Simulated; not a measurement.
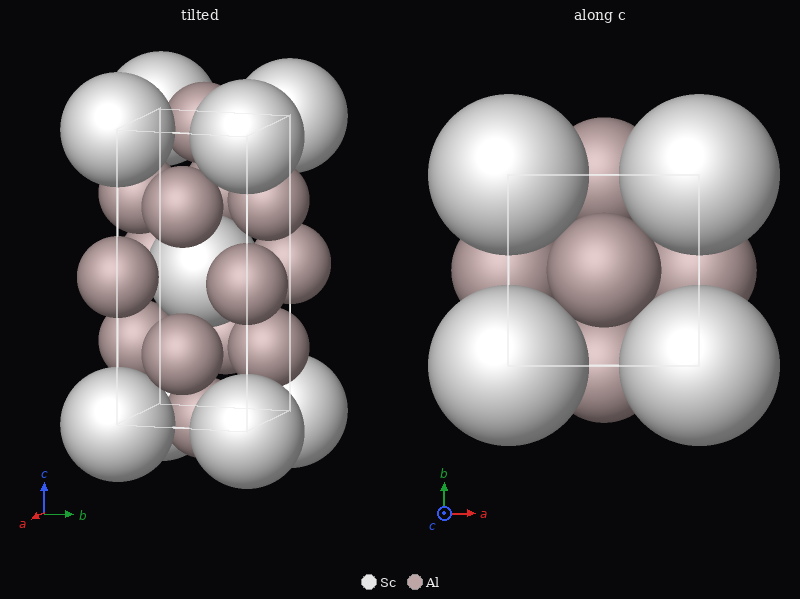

The image is a space-filling drawing of a crystal, viewed slightly off an axis and along the c axis. The box is the conventional unit cell; atoms on or close to its faces, edges and corners are drawn wherever they repeat. Cell: a = 4.02 Å, b = 4.02 Å, c = 8.82 Å, α = 90.00°, β = 90.00°, γ = 90.00°.

The initial geometry was a structure type filled with these elements by a generator (whether the compound takes this form wasn't checked). Earlier steps of the study may have refined or changed the cell and positions. It went into a calculation with the program.

Describe the crystal.

The formula is ScAl$_{3}$. Space group I4/mmm (No. 139), lattice body-centred tetragonal. Counting shared atoms by their share gives 2 Sc, 6 Al, or 8 atoms.

The calculation used an electronic-structure code, DFT PBE, scalar-relativistic, plane waves, PAW, with a 420 eV plane-wave basis, k-points about 0.14 Å⁻¹ apart, Gaussian smearing of 0.1 eV, no spin polarisation.

What is the electronic character?

No gap: in this calculation bands cross the Fermi level.

What net charge does each kind of atom have (Bader)?

Sc +1.20 e; Al -0.43 to -0.35 e.

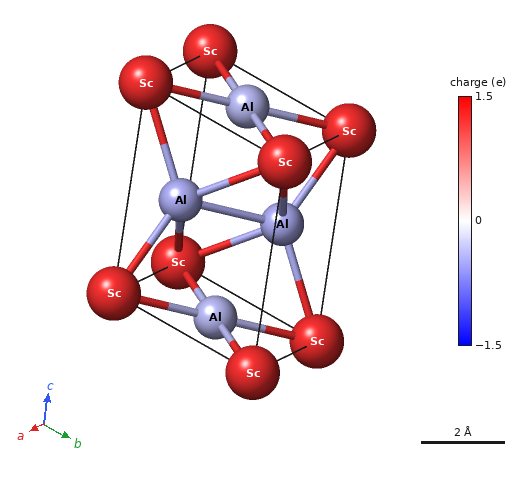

The atoms coloured by those charges. The run's cell of 4 atoms is drawn in a reduced setting, so axes and origin can differ from the first picture.

Does this geometry sit at a stationary point of the energy?

Yes. All forces vanish to within 0.01 eV/Å. The pressure is 0.0 GPa, close to zero.

Time and hardware: the PBE single point behind this (4 atoms in its input) needed 2.6 min of wall time on one thread of AMD EPYC (Zen 3), with a peak memory of 0.85 GiB. Command: `dft run input.yaml --threads 1 --pin off --max-ram 2560MiB --backend cpu --events-out ev --progress --plain --runs-dir out`. The host was shared, and the program was a development build.
